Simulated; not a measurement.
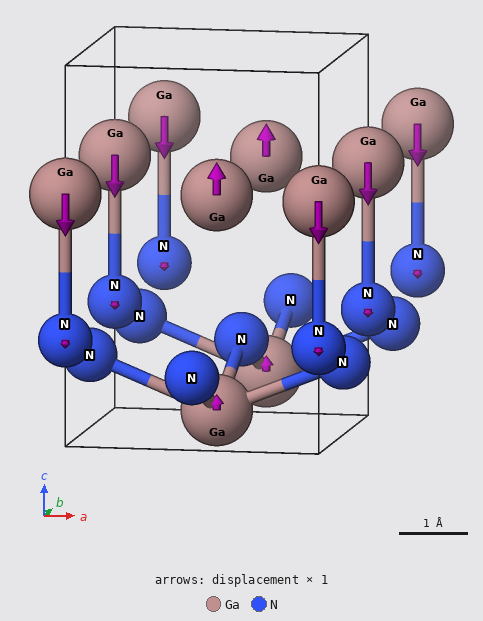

A relaxation of a crystal of GaN (a generated structure, set up in P4mm) (coarse preliminary run). The starting structure is drawn; purple arrows show the displacements (the part carried along by the change of the cell is left out), at their true length.

A ball-and-stick model of the cell of the calculation, repeated 1 × 2 × 1 with one cell outlined, seen slightly off an axis.

All numbers below come from DFT PBE, scalar-relativistic, plane waves, PAW. (plane-wave cutoff 420 eV; k-point mesh 4 × 4 × 4; occupations gaussian; smearing width 0.1 eV; no spin polarisation; cell and atoms relaxed; force threshold 0.04 eV/Å; at most 70 steps)

**Which element moves most?**

Gallium: up to 0.65 Å, against 0.13 Å for nitrogen.

**What happened in the run?**

The atom that moves furthest relative to the cell is a Ga atom (0.65 Å along −c). Largest moves by element: Ga 0.65 Å, N 0.13 Å. Cell: a = b 3.813 → 3.670 Å (−3.8 %), c 5.698 → 6.517 Å (+14.4 %). Volume +6.0 %. Some distances before and after: Ga–N 2.188 → 1.984 Å, Ga–N 2.056 → 1.949 Å, Ga–Ga 2.484 → 2.584 Å. Bond angles that change, for instance: N–Ga–N 136.1° → 140.6°, Ga–N–Ga 136.1° → 140.6°, Ga–Ga–N 112.0° → 109.7°. The space group stays P4mm (No. 99). The energy falls by 149 meV per atom in 9 accepted moves (11 points after the start). The largest force component goes from 2.3 to 0.025 eV/Å. The pressure goes from −6.46 to 0.06 GPa. The SCF was repeated twice at an unchanged geometry on a basis and grid sized afresh for the cell, which shifted the energy by 7.4 meV per atom at most. Cost: 120 s on 1 thread of Arm Neoverse N1 (shared host), peak memory 0.38 GiB.

Limits of the set-up: the k-point mesh is coarse for a cell with partly filled bands.
